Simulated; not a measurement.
GaN

Input

```
crystal:
  lattice:
    - [0.0, 2.1646168212, 2.3350997714]
    - [2.1646168212, 0.0, 2.3350997714]
    - [2.1646168212, 2.1646168212, 0.0]
  atoms:
    - { symbol: Ga, position: [0.0, 0.0, 0.0] }
    - { symbol: "N", position: [0.25, 0.25, 0.25] }
kpoints:
  mp_grid: { grid: [6, 6, 6] }
  band_path:
    path:
      - [0.0, 0.0, 0.0]
      - [-0.5, -0.5, 0.0]
      - [-0.375, -0.375, 0.25]
      - [-0.375, 0.0, 0.375]
      - [0.0, 0.0, 0.5]
      - [-0.5, -0.25, 0.25]
    npoints: 1
hamiltonian:
  xc: hse06
scf:
  occupations: { method: fixed }
  n_extra_bands: 4
output:
  forces: true
  stress: true
  eigenvalues: true
  write_density: true
  write_potential: true
  elf: true
  volumetric_format: npy
```

Command:

```sh
dft run input.yaml --threads 4 --pin off --max-ram 3686MiB --backend cpu --events-out ev --progress --plain --runs-dir out
```

Below, planes, directions and counts refer to the conventional cell (a = 3.06 Å, b = 3.06 Å, c = 4.67 Å, α = 90.00°, β = 90.00°, γ = 90.00°).

Space group I-4m2; started from the zincblende prototype, which need not be the ambient phase; changed on purpose from its base cell (epitaxial xy strain -3.8%); computed pressure about 8 GPa in this cell.

All numbers below come from DFT, HSE06, plane waves, PAW.

Question: What can the converged valence pseudo-density and electron localisation function tell about the bonding?

Answer: Ga–N (1.93 Å): ρ at the midpoint is about 0.78 e/Å³; the ELF peaks at about 0.85 in the valence shell of N, 0.7 Å from its nucleus, and is about 0.50 at the midpoint.

Question: Does the calculation make it a metal, or give it a gap?

Answer: It is gapped, with a Kohn–Sham gap of 3.1 eV on the k-point mesh (the band edges may lie off the mesh, which would make the gap smaller).

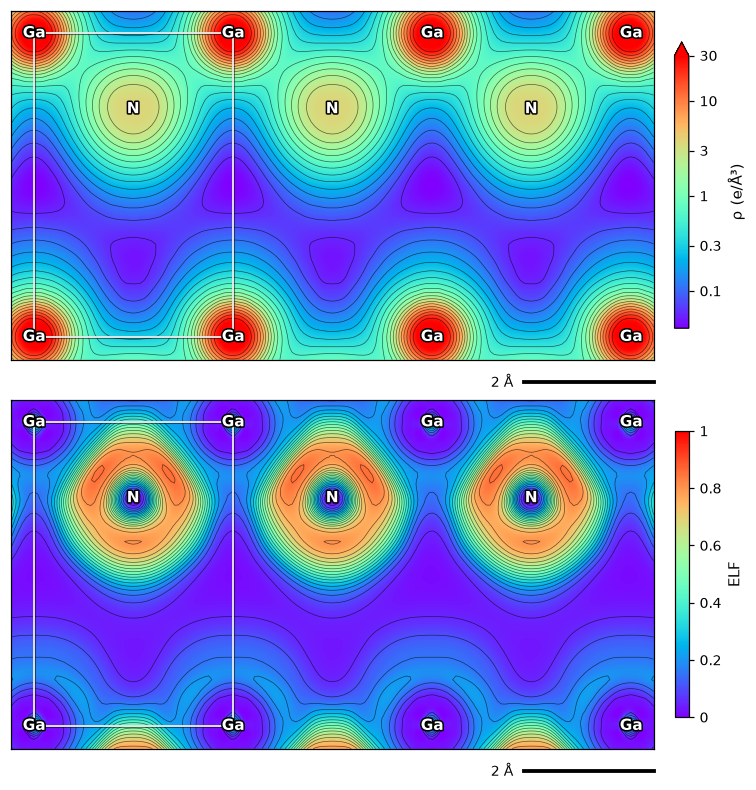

Computed valence pseudo-density and electron localisation function on the (100) plane of the conventional cell, in this order. 

The density is the valence pseudo-density of a PAW calculation; it isn't the true density close to the nuclei.

The HSE06 single point behind this (2 atoms in its input) needed 19 s on 4 threads of Arm Neoverse V1, with a peak memory of 0.75 GiB. The host was shared, and the program was a development build.
